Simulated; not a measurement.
Al (C2/c, No. 15): a calculation's starting geometry; the starting structure was generated, so it need not be a known form of this composition.

```cif
data_structure
_symmetry_space_group_name_H-M 'C2/c'
_symmetry_Int_Tables_number 15
_cell_length_a 2.8029
_cell_length_b 8.7589
_cell_length_c 2.8823
_cell_angle_alpha 90.000
_cell_angle_beta 90.607
_cell_angle_gamma 90.000
_cell_volume 70.76
loop_
_atom_site_label
_atom_site_type_symbol
_atom_site_symmetry_multiplicity
_atom_site_Wyckoff_symbol
_atom_site_fract_x
_atom_site_fract_y
_atom_site_fract_z
_atom_site_occupancy
Al1 Al 4 e 0.50000 0.86455 0.75000 1
```

Q: What will an iDPC-like image along [1 0 -1] show? Simulated as the projected potential of neutral atoms (B = 0.5 Å²) blurred by a 1.05 Å probe, the thin-sample limit of integrated differential phase contrast. Shot noise was added.

A: The columns repeat on a centred rectangular net of 2.00 × 8.76 Å (plane group c2mm). All columns are alike (Al). The shortest distance between visible columns is 2.00 Å in projection. Along the beam the structure repeats every 4.04 Å (by the cell; the image doesn't show it).

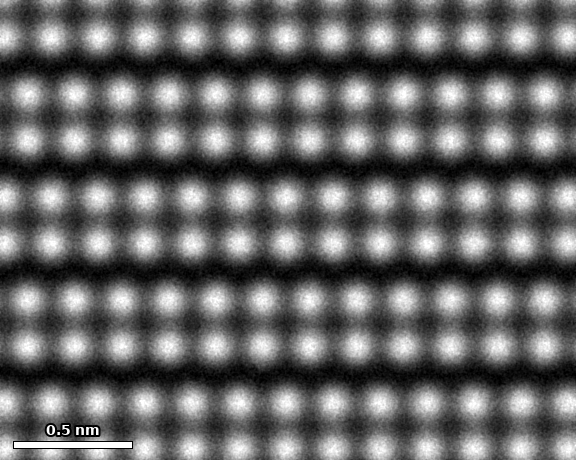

The simulated image.

The calculation behind this (2 atoms in its input) took 83 s (wall time) on one thread of Intel Xeon Platinum 8259CL (Skylake/Cascade Lake). Launch command: `dft run input.yaml --threads 1 --pin off --max-ram 3584MiB --backend cpu --events-out ev --progress --plain --runs-dir out`. The host was shared with other jobs. The program was a development build.
